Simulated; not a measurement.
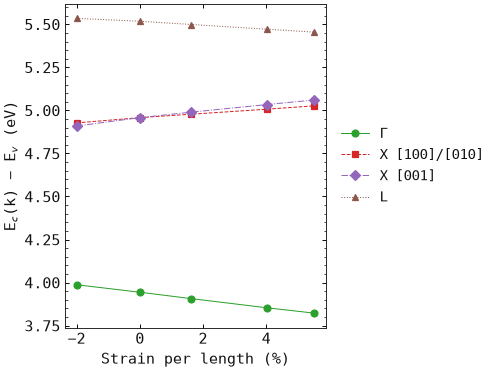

Lowest conduction level at each named k point, counted from the valence-band top at Γ. The names follow the standardised cell of this lattice; in reduced coordinates of the cell that was run, L is (0.5, 0.5, 0.5).

System: rocksalt KI, space group Fm-3m, 2 atoms in the primitive cell, relaxed with r2SCAN; unstrained, cubic a = 7.089 Å. The cell is strained along z with the other two lengths held; symmetry fixes the atoms. Points keep the names and reduced coordinates of the unstrained primitive cell. Level of theory: PBE, built-in PAW set, no spin polarisation, no spin-orbit coupling, 6×6×6 k mesh, 420 eV cutoff, Fermi-Dirac smearing of 0.02 eV.

> How does each level move from −2 % to +5.52 %?

Γ falls by 0.17 eV, X [100]/[010] rises by 0.10 eV, X [001] rises by 0.15 eV and L falls by 0.08 eV.

> How fast do the levels move with strain?

Straight lines through the points have slopes of −22 at Γ, +13 at X [100]/[010], +20 at X [001] and −11 at L (meV for each 1 % of strain).

> Which of these conduction levels is lowest, and does that change?

The lowest is the one at Γ, over the whole range, so among these points the gap stays direct.

The values:
| strain | Γ (eV) | X [100]/[010] (eV) | X [001] (eV) | L (eV) |
| --- | --- | --- | --- | --- |
| −2 % | 3.99 | 4.93 | 4.91 | 5.53 |
| 0 % | 3.94 | 4.96 | 4.96 | 5.52 |
| +1.63 % | 3.91 | 4.98 | 4.99 | 5.50 |
| +4.01 % | 3.85 | 5.01 | 5.03 | 5.47 |
| +5.52 % | 3.82 | 5.03 | 5.06 | 5.45 |

Spin-orbit coupling is left out, which matters for I. LDA, GGA and most meta-GGA functionals understate gaps.

Time and hardware: 5 timed runs behind this (PBE single point; inputs of 2 atoms) took 0.97 to 1.6 s of wall time each (median 1.1 s), on 2 to 4 threads of Arm Neoverse V2 (where recorded). Launch command of the longest: `dft run input.yaml --threads 2 --pin off --max-ram 2211MiB --backend cpu --events-out ev --progress --plain --runs-dir out`. Some hosts were shared with other jobs. The program was a development build.
